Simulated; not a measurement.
# Band-structure calculation, with input and output: SrTiO3 (part 2 of 2)

Continued. System: SrTiO3 (5 atoms in the cell). Method: DFT, HSE06, plane waves, PAW, no spin polarisation; cutoff 420 eV, 4×4×4 k-mesh, fixed occupations. The structure was built on a prototype by a generator; it need not be a known phase. The geometry comes from this level: r2SCAN (a point of a series of strains). It belongs to a series of runs on one base structure; here: epitaxial_xy strain -4.0%.

Geometry of the input (Å; fractional positions):
```
3.7506  0.0000  0.0000
0.0000  3.7506  0.0000
0.0000  0.0000  4.0149
Sr 0.0000  0.0000  0.0000
Ti 0.5000  0.5000  0.5000
O  0.5000  0.5000  0.0000
O  0.5000  0.0000  0.5000
O  0.0000  0.5000  0.5000
```

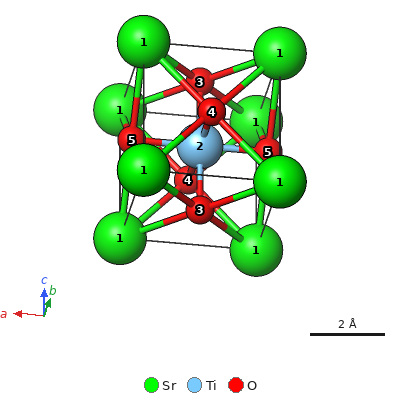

Figure 1. The structure as given in the input (ball-and-stick view of the cell of the calculation, seen at an oblique angle; atoms are numbered from 1 in the order of the input).

## Output, continued
```
  k-point 1: bands = ["-50.7193", "-25.4237", "-25.4237", "-25.3620", "-24.6337", "-9.7747", "-8.6616", "-8.1394", "-5.3718", "-5.3718", "-5.1971", "5.8453", "6.5885", "6.5885", "7.8680", "7.8802", "7.9940", "7.9940", "9.1503", "9.1503", "13.3324", "14.1452", "14.1452", "16.2646", "17.1445"]
  k-point 2: bands = ["-50.7190", "-25.4219", "-25.4219", "-25.4022", "-24.6072", "-9.9135", "-8.6465", "-7.9246", "-5.3482", "-5.3482", "-4.9126", "5.3417", "6.5201", "6.5201", "6.8098", "7.5450", "7.5986", "7.5986", "9.0009", "9.0009", "13.4085", "15.0356", "15.0356", "16.2870", "18.2563"]
  k-point 17: bands = ["-50.7139", "-25.5405", "-25.5405", "-25.3551", "-24.5693", "-7.9987", "-7.9987", "-7.8960", "-5.8429", "-5.8429", "-5.7154", "4.3103", "4.5137", "5.0744", "5.4096", "5.7331", "5.7331", "9.6424", "9.6424", "9.8352", "16.3529", "16.3529", "16.6784", "18.4305", "18.4305"]
```

## File bands.tsv
```
# k_distance	band_0	band_1	band_2	band_3	band_4	band_5	band_6	band_7	band_8	band_9	band_10	band_11	band_12	band_13	band_14	band_15	band_16	band_17	band_18	band_19	band_20	band_21	band_22	band_23	band_24
# fermi_ev = 9.835209
# lock_threshold_ev = 1e-6
# [0, 0, 0] at k_distance = 0.000000
# [0, 0.5, 0] at k_distance = 0.837629
# [0.5, 0.5, 0] at k_distance = 1.675258
# [0.5, 0.5, 0.5] at k_distance = 2.457743
# levels_relative_to = fermi_ev
# free_energy_ev = -7755.955387
# largest_residual_norms_ev = 7.518e-5 2.179e-4 2.175e-4 1.914e-4 7.794e-5 3.306e-4 3.925e-4 4.038e-4 3.961e-4 3.741e-4 3.666e-4 1.030e-3 1.806e-3 2.025e-3 1.200e-3 1.765e-3 1.991e-3 7.239e-4 1.293e-3 1.107e-3 2.373e-3 2.377e-3 2.132e-3 8.220e-4 1.019e-3
0.000000	-60.554888	-35.260699	-35.260699	-35.154439	-34.497796	-19.495756	-18.511899	-18.114611	-15.347429	-15.230428	-15.230428	-3.507560	-3.185960	-3.185960	-1.601517	-1.379811	-1.379811	-0.461356	-0.445378	-0.445378	3.325943	3.325943	3.424346	5.744729	6.319722
0.837629	-60.552394	-35.409463	-35.252764	-35.146005	-34.430899	-19.540794	-18.206436	-17.871036	-15.261216	-15.138678	-14.617565	-5.386246	-3.578308	-3.096032	-3.065814	-2.976680	-2.842074	-2.396241	-0.982377	-0.865210	3.575952	5.920216	5.924773	5.963151	8.942971
1.675258	-60.549874	-35.380055	-35.380055	-35.137668	-34.420484	-18.329166	-18.165400	-18.165400	-15.158195	-15.097310	-15.097310	-5.721446	-5.469972	-5.331594	-3.666637	-3.666637	-2.038472	-1.588307	-1.588307	-0.058309	5.988434	5.988434	6.583002	6.782452	10.158789
2.457743	-60.549147	-35.375731	-35.375731	-35.190287	-34.404532	-17.833954	-17.833954	-17.731198	-15.678067	-15.678067	-15.550610	-5.524921	-5.321489	-4.760854	-4.425615	-4.102107	-4.102107	-0.192848	-0.192848	0.000000	6.517692	6.517692	6.843164	8.595339	8.595339
```

## File rho_z.tsv
```
# z_ang	rho[e/angstrom^3]
# format = dft-planar-average/11
# lattice	3.750577441	0.000000000	0.000000000
# lattice	0.000000000	3.750577441	0.000000000
# lattice	0.000000000	0.000000000	4.014891365
# sites	5
# site	38	0.000000000	0.000000000	0.000000000
# site	22	1.875288721	1.875288721	2.007445682
# site	8	1.875288721	1.875288721	0.000000000
# site	8	1.875288721	0.000000000	2.007445682
# site	8	0.000000000	1.875288721	2.007445682
0.000000	9.487389e-1
0.148700	9.060596e-1
0.297399	7.842067e-1
0.446099	6.110704e-1
0.594799	4.369791e-1
0.743498	3.022763e-1
0.892198	2.229641e-1
1.040898	2.030604e-1
1.189597	2.503765e-1
1.338297	3.952895e-1
1.486997	6.777343e-1
1.635696	1.081951e0
1.784396	1.484735e0
1.933096	1.730376e0
2.081796	1.730376e0
2.230495	1.484735e0
2.379195	1.081951e0
2.527895	6.777343e-1
2.676594	3.952895e-1
2.825294	2.503765e-1
2.973994	2.030604e-1
3.122693	2.229641e-1
3.271393	3.022763e-1
3.420093	4.369791e-1
3.568792	6.110704e-1
3.717492	7.842067e-1
3.866192	9.060596e-1
```

## File v_z.tsv
```
# z_ang	v_es[eV]	v_tot[eV]
# format = dft-planar-average/11
# xc	hse06
# density_cutoff_ev	1680
# datasets	Sr=:simpson_from_first_knot:soft:fock:shift=0	Ti=:simpson_from_first_knot:soft:fock:shift=0	O=:simpson_from_first_knot:soft:fock:shift=0
# lattice	3.750577441	0.000000000	0.000000000
# lattice	0.000000000	3.750577441	0.000000000
# lattice	0.000000000	0.000000000	4.014891365
# sites	5
# site	38	0.000000000	0.000000000	0.000000000
# site	22	1.875288721	1.875288721	2.007445682
# site	8	1.875288721	1.875288721	0.000000000
# site	8	1.875288721	0.000000000	2.007445682
# site	8	0.000000000	1.875288721	2.007445682
0.000000	-6.474272e0	-1.708995e1
0.148700	-5.306259e0	-1.576320e1
0.297399	-2.094524e0	-1.210445e1
0.446099	2.189975e0	-7.169154e0
0.594799	6.507125e0	-2.110721e0
0.743498	9.498338e0	1.531294e0
0.892198	1.082775e1	3.265959e0
1.040898	1.109169e1	3.567694e0
1.189597	1.051626e1	2.770633e0
1.338297	8.835979e0	2.591581e-1
1.486997	5.699853e0	-3.994211e0
1.635696	2.498129e0	-8.193408e0
1.784396	-1.987907e-2	-1.141803e1
1.933096	-1.455538e0	-1.321129e1
2.081796	-1.455538e0	-1.321129e1
2.230495	-1.987907e-2	-1.141803e1
2.379195	2.498129e0	-8.193408e0
2.527895	5.699853e0	-3.994211e0
2.676594	8.835979e0	2.591581e-1
2.825294	1.051626e1	2.770633e0
2.973994	1.109169e1	3.567694e0
3.122693	1.082775e1	3.265959e0
3.271393	9.498338e0	1.531294e0
3.420093	6.507125e0	-2.110721e0
3.568792	2.189975e0	-7.169154e0
3.717492	-2.094524e0	-1.210445e1
3.866192	-5.306259e0	-1.576320e1
```

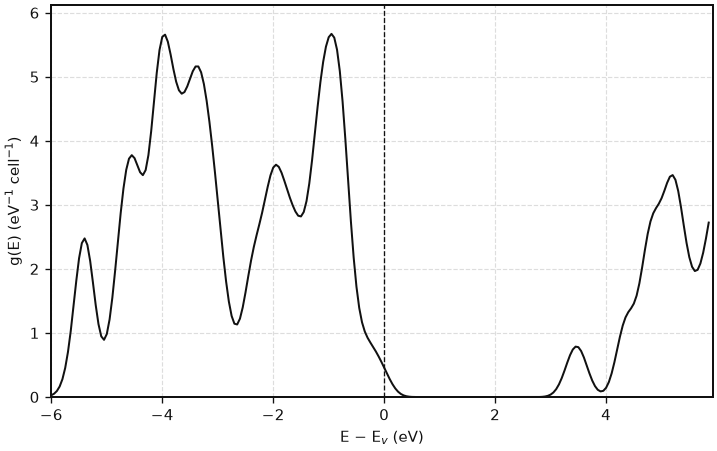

Figure 2. Density of states (the curve is built from the levels of the k mesh with Gaussians 0.4 eV wide, which also blur the band edges), with energies from the valence-band top. There is a gap of 3.33 eV on the k-point mesh. Small ripples come from the finite k-point mesh.

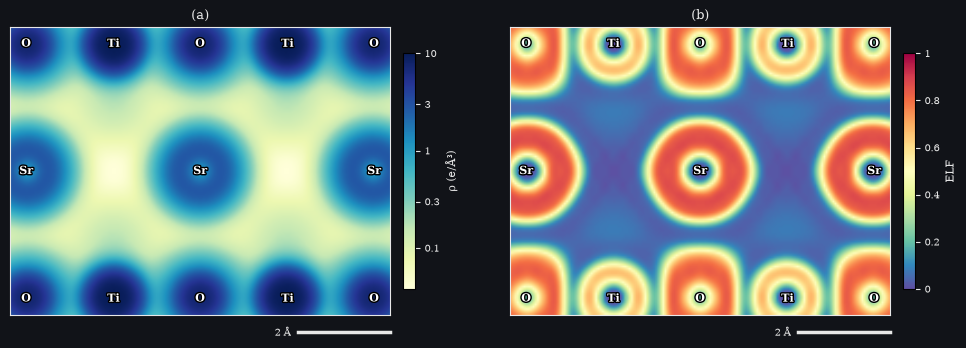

Figure 3. (a) valence electron density; (b) ELF on the (101̄) plane of the conventional cell. Atoms in the plane: Sr, Ti and O. Ti–O (1.88 Å): the density is about 0.85 e/Å³ at the midpoint; the ELF is about 0.25 at the midpoint. Sr–O (2.75 Å): ρ at the midpoint is about 0.15 e/Å³; the ELF is about 0.05 at the midpoint (ionic bonding with no shared pair). Away from the nuclei the density in this plane falls to 0.04 e/Å³ at its lowest. The strong features right at Sr and Ti lie inside the PAW spheres (semicore, d or f shells) and say nothing about bonding. The fields are those of the smooth PAW valence density.

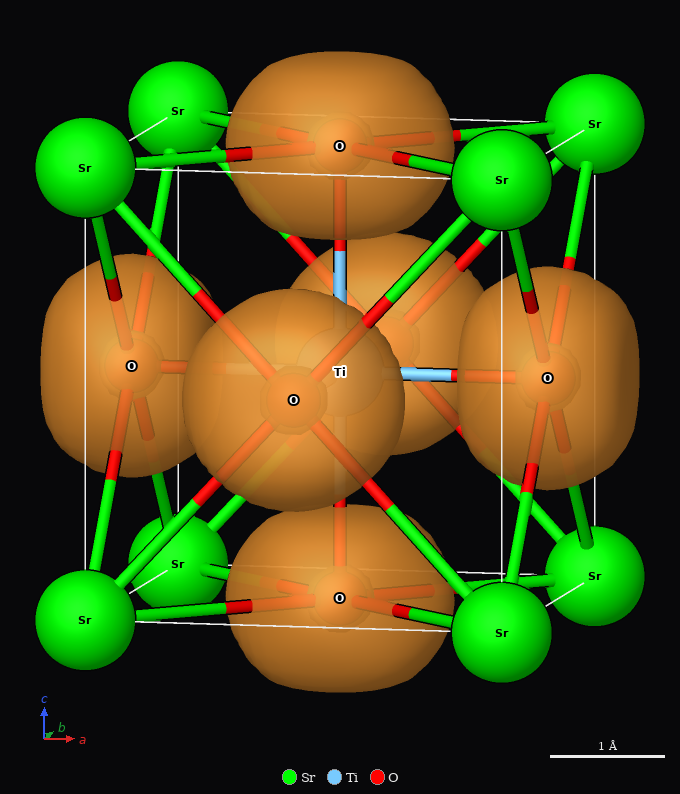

Figure 4. Isosurface of the electron localisation function at 0.6 (orange), seen slightly off an axis. Core shells and regions of very low density are left out. Sticks mark near contacts. The outline is the cell set on symmetry axes. Values along some short contacts: Ti–O (1.88 Å): the ELF is about 0.25 at the midpoint. Sr–O (2.65 Å): the ELF is about 0.05 at the midpoint (a contact without a shared pair).

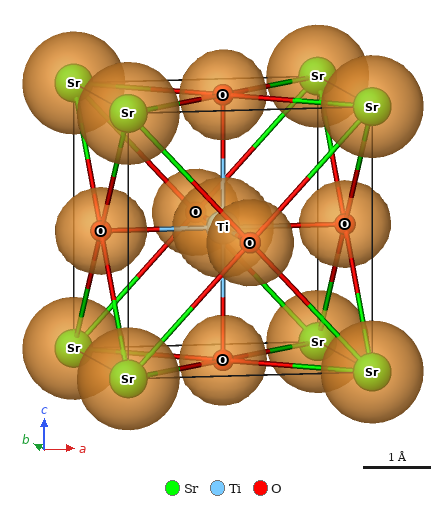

Figure 5. Isosurface of the valence charge density (pseudo) at 1.5 e/Å³ (orange), seen slightly off an axis. Sticks mark near contacts. The outline is the cell set on symmetry axes. At this value the density breaks into separate islands; it holds about 60 % of the electrons treated as valence (semicore included). It is pinched off along the Ti–O (1.88 Å), Sr–O (2.65 Å), Ti–O (2.01 Å) and Sr–O (2.75 Å) contacts. On the grid the lowest density along these lines, outside the cores, is 0.85 e/Å³ (Ti–O, 1.88 Å), 0.18 e/Å³ (Sr–O, 2.65 Å), 0.62 e/Å³ (Ti–O, 2.01 Å) and 0.15 e/Å³ (Sr–O, 2.75 Å).

## Results in brief

- outcome: converged
- space group (tolerance 0.01 Å): P4/mmm (123)
- electrons treated: 40
- free energy: −7755.9554 eV
- Fermi energy: 9.835 eV
- gap on the k-point mesh: 3.33 eV
- pressure: 11.17 GPa
- largest force (length of the vector): under 0.001 eV/Å
- wall time: 19 s (CPU time 21 s)
- peak memory: 1.9 GiB

Warnings of the run: the exchange loop's threshold is looser than advised for the stress; the SCF threshold is looser than advised for the printed stress.

Hardware: one NVIDIA H100 GPU, with 2 threads of AMD EPYC 7R13 (Zen 3). The host was shared with other jobs. The program was a development build.
